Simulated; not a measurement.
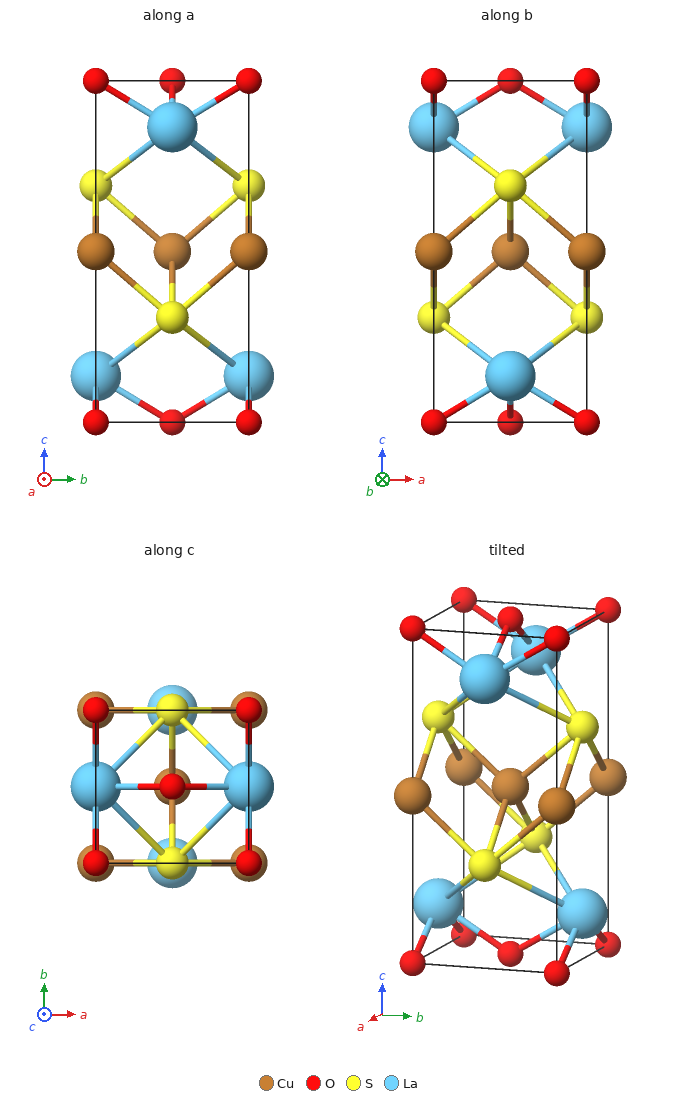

A ball-and-stick rendering, viewed along the a axis, along the b axis, along the c axis and slightly off an axis. The wireframe shows the conventional unit cell.

Lattice parameters: a = 3.9152 Å, b = 3.9152 Å, c = 8.7381 Å, α = 90.000°, β = 90.000°, γ = 90.000°.

Question: Write the structure as a CIF in P1 with every atom of the cell, with free fractional coordinates to two decimals.

Answer:
```cif
data_structure
_symmetry_space_group_name_H-M 'P 1'
_symmetry_Int_Tables_number 1
_cell_length_a 3.9152
_cell_length_b 3.9152
_cell_length_c 8.7381
_cell_angle_alpha 90.000
_cell_angle_beta 90.000
_cell_angle_gamma 90.000
_cell_volume 133.94
loop_
_atom_site_label
_atom_site_type_symbol
_atom_site_fract_x
_atom_site_fract_y
_atom_site_fract_z
_atom_site_occupancy
Cu1 Cu 0.00 0.00 0.50 1
Cu2 Cu 0.50 0.50 0.50 1
O1 O 0.00 0.00 0.00 1
O2 O 0.50 0.50 0.00 1
S1 S 0.50 0.00 0.69 1
S2 S 0.00 0.50 0.31 1
La1 La 0.50 0.00 0.14 1
La2 La 0.00 0.50 0.86 1
```

What is drawn is a generated cell, made by putting these elements into a known structure type (the compound may or may not exist in this form); it hasn't been relaxed. It went into a calculation with the program.

At this level of theory the cell isn't at rest (compressed, at 5 GPa and force components up to 2.0 eV/Å), so its distances can differ from those at equilibrium, the more so the softer the solid.

Cost: the run behind this (8 atoms in its input) took 77 s (wall time) on one thread (processor not recorded). The program was a development build.
